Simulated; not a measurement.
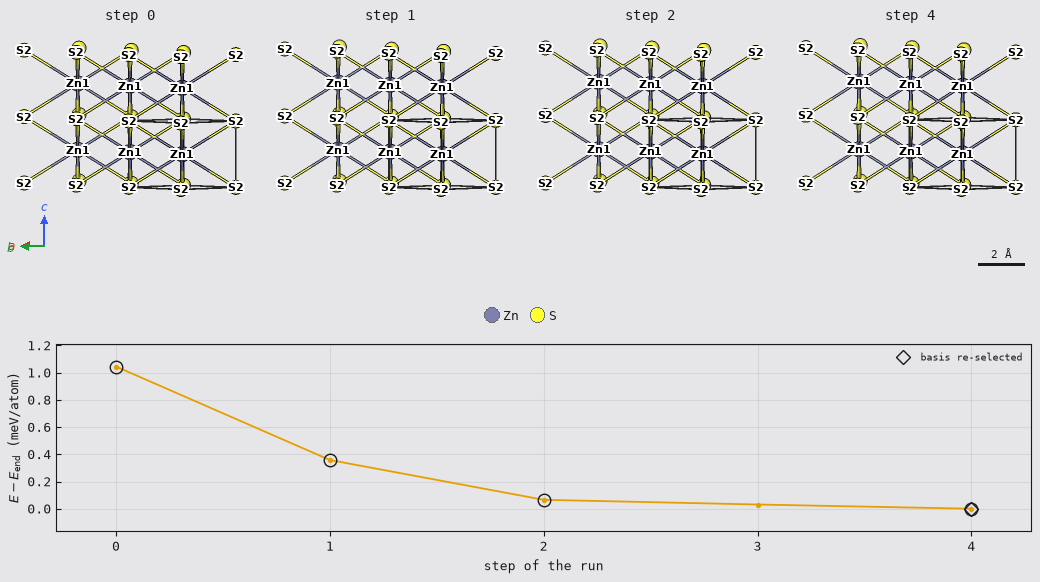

Frames of a relaxation of crystalline ZnS (a generated structure, set up in P4/mmm), marked on the history of the run. The picture is a ball-and-stick view of the cell of the calculation, repeated 3 × 1 × 2 with one cell outlined, seen from a free direction.

All numbers below come from an electronic-structure code, DFT PBE, scalar-relativistic, plane waves, PAW.

Input
```yaml
crystal:
  lattice:
    - [3.3350733156, 0.0, 0.0]
    - [0.0, 3.3350733156, 0.0]
    - [0.0, 0.0, 2.9263735293]
  atoms:
    - { symbol: Zn, position: [0.5, 0.5, 0.5] }
    - { symbol: S, position: [0.0, 0.0, 0.0] }
basis:
  ecutwfc: 420
kpoints:
  mp_grid: { grid: [16, 16, 18] }
hamiltonian:
  xc: pbe
scf:
  occupations: { method: gaussian, width: 0.1 }
output:
  forces: true
  stress: true
  eigenvalues: true
relax:
  adjacent_minimum: "off"
  f_tol: 0.01
  max_steps: 80
  cell: { stress_tol: 0.05 }
```

Launched with:
```bash
dft run input.yaml --threads 1 --pin off --max-ram 2560MiB --backend cpu --events-out ev --progress --plain --runs-dir out
```

What happens along the run?

Answer. Over 3 accepted moves (4 points after the start) the energy falls by 1.0 meV per atom. All forces vanish by symmetry, so only the cell relaxes. Pressure: 0.30 GPa at the start and 0.00 GPa at the end. At 1 point the geometry stayed and the basis and grid were re-selected for the new cell (energy shift of less than 0.05 meV per atom at most each time). No atom moves by more than 0.005 Å relative to the cell. The drawn cell changes as follows: a = b 3.335 → 3.309 Å (−0.8 %), c 2.926 → 2.985 Å (+2.0 %); the volume changes by +0.4 %. The space group stays P4/mmm (No. 123). Energy changes below include the shifts from bases selected anew. From step 0 to 1: volume +0.4 %, energy −0.7 meV per atom. From step 1 to 2: energy −0.3 meV per atom. From step 2 to 4: energy −0.1 meV per atom.

Run time: the PBE cell relaxation behind this (2 atoms in its input) took 59 s (wall time) on one thread of Arm Neoverse V2, with a peak memory of 0.47 GiB. The host was shared, so the time is rough. The program was a development build.
